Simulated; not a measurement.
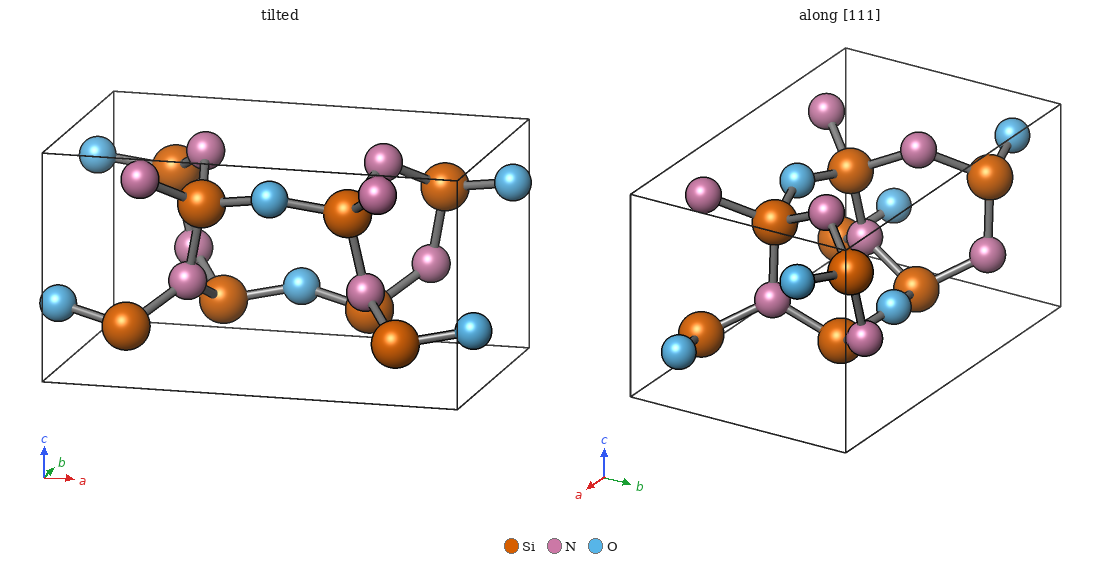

Structure drawing (ball-and-stick), viewed slightly off an axis and along [111]. One conventional unit cell is framed, with atoms on its boundary repeated. Cell: a = 8.869 Å, b = 5.493 Å, c = 4.849 Å, α = 90.00°, β = 90.00°, γ = 90.00°.

Describe the crystal.

- Composition: Si2N2O.
- The symmetry is that of Cmc2_1 (No. 36), on a base-centred orthorhombic lattice.
- Cell content 8 Si, 8 N, 4 O; Z = 4.
- The Si atoms are each bonded to three N and one O in a distorted tetrahedral arrangement (about 1.7 Å to N, 1.6 Å to O). N is coordinated by three Si in a trigonal planar arrangement at about 1.7 Å. The O atoms are each bonded to two Si in a bent arrangement at about 1.6 Å.
- The bonds build a three-dimensional framework.

Starting structure: a structure as deposited in the Crystallography Open Database. Earlier steps of the study may have refined or changed the cell and positions. It was run through an electronic-structure code as a DFT input.

The run behind this (10 atoms in its input) took 4.4 s (wall time) on 4 threads of Intel Xeon 6975P-C (Granite Rapids), with a peak memory of 0.55 GiB. The host was shared with other jobs. The program was a development build.
